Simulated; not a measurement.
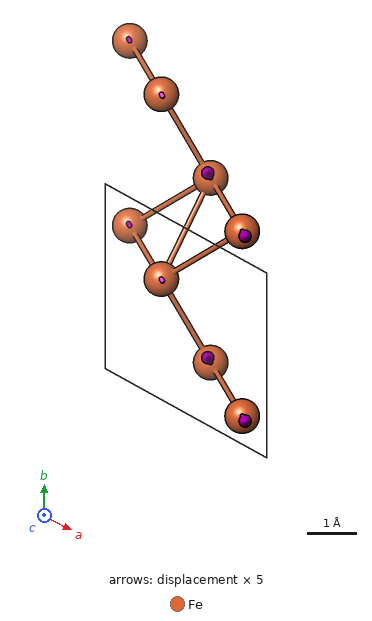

This is a relaxation of a crystal of Fe (built on the alpha-gallium_64 type) (coarse preliminary run). The starting structure is drawn; purple arrows show the displacements (the part carried along by the change of the cell is left out), 5 times their true length.

A ball-and-stick model of the cell of the calculation, repeated 1 × 2 × 1 with one cell outlined, seen along the c axis.

Case: alpha-gallium type (Cmce, No. 64).

The calculation used an electronic-structure code, DFT PBE, scalar-relativistic, plane waves, PAW. Settings: plane-wave cutoff 420 eV; k-point mesh 6 × 6 × 4; occupations gaussian; smearing width 0.1 eV; collinear spin; cell and atoms relaxed; force threshold 0.04 eV/Å; at most 70 steps.

What happened in the run?

The energy falls by 316 meV per atom in 8 accepted moves (10 points after the start). The largest force component goes from 0.53 to 0.0042 eV/Å. Pressure: −3.69 GPa at the start and 0.06 GPa at the end. At 2 points the geometry stayed and the basis and grid were re-selected for the new cell (energy shift of 4.2 meV per atom at most each time). The largest moves relative to the cell, 0.28 Å, are those of Fe atoms. The drawn cell changes as follows: a = b 3.815 → 4.067 Å (+6.6 %), c 3.882 → 3.510 Å (−9.6 %), γ 118.9° → 128.6°; the volume changes by −8.3 %. Among the contacts that change: Fe–Fe 3.204 → 2.488 Å, Fe–Fe 2.352 → 2.488 Å, Fe–Fe 2.402 → 2.306 Å, Fe–Fe 2.095 → 2.179 Å. The space group (tolerance 0.01 Å) goes from Cmce (No. 64) to Fmmm (No. 69). The program noted that the starting moments weren't kept.

Limits of the set-up: the k-point mesh may be coarse for a cell with partly filled bands.

Time and hardware: the PBE cell relaxation behind this (4 atoms in its input) took 88 s of wall time on one thread (processor not recorded). The program was a development build.
